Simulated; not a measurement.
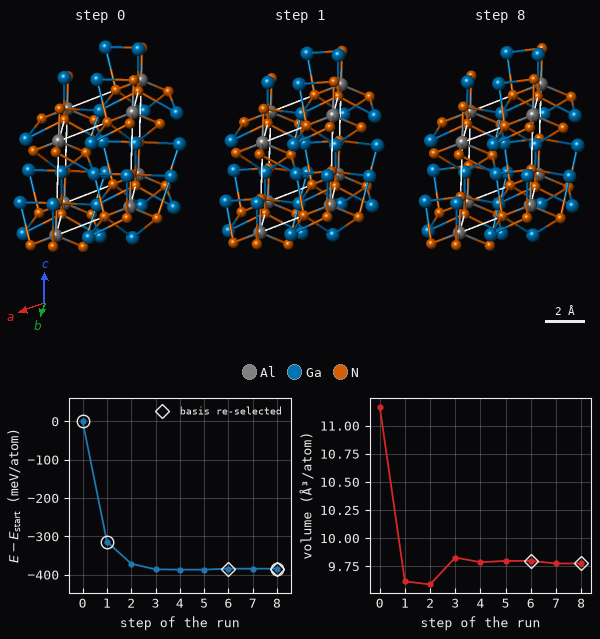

Frames of a relaxation of a crystal of AlGa3N4 (built on the NbTl3S4-217 type type), marked on the history of the run. The picture is a ball-and-stick view of the cell of the calculation, seen from a free direction.

These are results of an electronic-structure code, DFT, PBEsol, plane waves, PAW, not measurements. Settings: plane-wave cutoff 420 eV; k-point mesh 6 × 6 × 6; occupations fermi dirac; smearing width 0.03 eV; no spin polarisation; cell and atoms relaxed; force threshold 0.01 eV/Å; at most 120 steps.

### Describe the path.

The largest moves relative to the cell, 0.26 Å, are those of N atoms. Al and Ga stay in place. Cell: a = b = c 4.878 → 4.666 Å (−4.3 %). Volume −12.5 %. Near-neighbour distances that change, for instance: Al–N 1.669 → 1.855 Å, Ga–N 2.300 → 2.220 Å. Among the angles between lasting bonds that change: N–Ga–N 72.7° → 86.0°, N–Ga–N 130.5° → 122.3°, Al–N–Ga 88.9° → 82.2°. The space group stays I-43m (No. 217). After 6 accepted moves (8 points after the start) the energy has fallen by 384 meV per atom. The largest force component goes from 3.8 to 0.00063 eV/Å. The pressure goes from 3.74 to 0.01 GPa. At 2 points the geometry stayed and the basis and grid were re-selected for the new cell (energy shift of 2.5 meV per atom at most each time). Cost: 15 s on 4 threads of Arm Neoverse V1, with other jobs on the host, peak memory 0.39 GiB. From step 0 to 1: N atoms move most (0.16 Å), volume −13.9 %, energy −314 meV per atom. From step 1 to 8: N atoms move most (0.10 Å), volume +1.7 %, energy −70.4 meV per atom.

| step | E − E(0), meV/atom | largest force component, eV/Å | pressure, GPa | volume, Å³/atom | note |
| --- | --- | --- | --- | --- | --- |
| 0 | 0.00 | 3.7510 | 3.74 | 11.171 |  |
| 1 | -313.64 | 1.6777 | 11.97 | 9.617 |  |
| 2 | -371.02 | 0.6784 | 7.15 | 9.589 |  |
| 3 | -385.79 | 0.1272 | 0.11 | 9.828 |  |
| 4 | -386.51 | 0.0137 | 0.12 | 9.787 |  |
| 5 | -386.48 | 0.0003 | -0.01 | 9.798 |  |
| 6 | -384.01 | 0.0003 | -0.38 | 9.798 | same geometry, new basis |
| 7 | -384.11 | 0.0007 | 0.02 | 9.776 |  |
| 8 | -384.04 | 0.0006 | 0.01 | 9.776 | same geometry, new basis |
